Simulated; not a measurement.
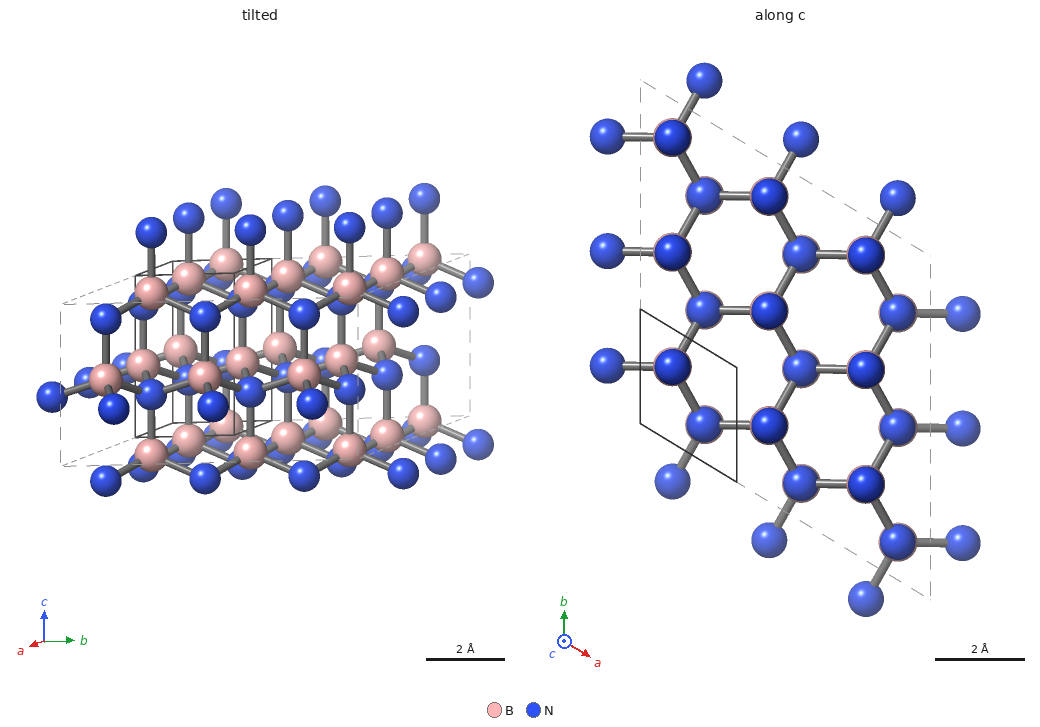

Drawn in the ball-and-stick manner and seen slightly off an axis and along the c axis. The picture spans 3×3×1 cells, one unit cell being drawn with solid lines. A few atoms beyond the faces are included.

BN, a = 2.54 Å, b = 2.58 Å, c = 4.21 Å, α = 90.00°, β = 90.00°, γ = 121.28°.

Level of theory and settings: DFT, HSE06, plane waves, PAW, E_cut = 420 eV, a 9×9×4 sampling of the Brillouin zone, no spin polarisation.

> How large a gap does the method give, if there is one?

An insulator at this level, with a gap of 6.42 eV, indirect; the smallest direct gap is 9.63 eV.

> What is the pressure at this volume?

The computed pressure is -4.2 GPa (stretched: it would shrink). The stress isn't hydrostatic: its largest component is 12.6 GPa in size.

The structure comes from a structure type filled with these elements by a generator (whether the compound takes this form wasn't checked). The cell was then strained or its atoms displaced on purpose. A calculation with the program used it as input.

At this level of theory the cell isn't at rest (stretched, at -4 GPa), so its distances can differ from those at equilibrium, the more so the softer the solid.

The HSE06 single point behind this (4 atoms in its input) took 29 s of wall time on 4 threads of Arm Neoverse V2, with a peak memory of 1.2 GiB. The command was `dft run input.yaml --threads 4 --pin off --max-ram 4608MiB --backend cpu --events-out ev --progress --plain --runs-dir out`. The host was shared with other jobs. The program was a development build.
